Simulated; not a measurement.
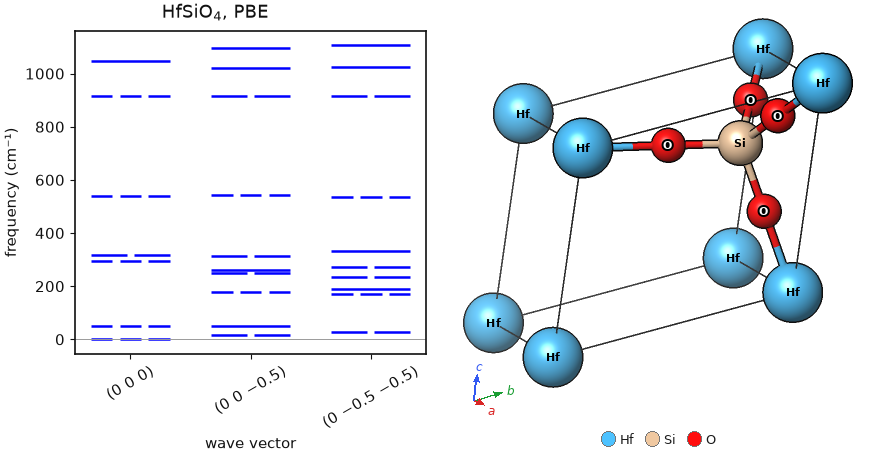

Calculation: harmonic phonon frequencies at the irreducible points of a q mesh with atoms at rest in the given cell, q in fractions of the reciprocal cell vectors, no long-range term at q = 0, imaginary frequencies are negative, the first points where there are many; plane waves with PAW datasets. Level: PBE, no spin polarisation.

```
      setting            value
  wave cutoff           420 eV
       k mesh            6×6×6
  occupations            fixed
     pressure            0 GPa
phonon method  linear response
       q mesh            2×2×2
```

The given structure:
```yaml
crystal:
  lattice:
    - [0.00000, 4.12807, 4.12807]
    - [4.12807, 0.00000, 4.12807]
    - [4.12807, 4.12807, 0.00000]
  atoms:
    - { symbol: Hf, position: [0.00000, 0.00000, 0.00000] }
    - { symbol: Si, position: [0.75000, 0.75000, 0.75000] }
    - { symbol: O, position: [0.86418, 0.86418, 0.40747] }
    - { symbol: O, position: [0.86418, 0.40747, 0.86418] }
    - { symbol: O, position: [0.40747, 0.86418, 0.86418] }
    - { symbol: O, position: [0.86418, 0.86418, 0.86418] }
```

Caption: Phonon frequencies at several wave vectors (in fractions of the reciprocal vectors of the given cell) for HfSiO₄, space group F-43m (No. 216) (cell built by us, not taken from a database). Imaginary frequencies are drawn as negative. The cell is drawn beside the plot.

No frequency is imaginary, so the structure is stable to these displacements at the wave vectors computed. The highest mode among the wave vectors computed lies at 1106.8 cm⁻¹, at (0 −0.5 −0.5) (at the zone centre itself the field of polar modes is left out).

The PBE phonon run behind this took 11 min (wall time) on one thread of Intel Xeon at 2.7 GHz, with a peak memory of 1.5 GiB. The command was `dft run input.yaml --threads 1 --pin off --max-ram 2560MiB --backend cpu --events-out ev --progress --plain --runs-dir out`. The host was shared, and the program was a development build.
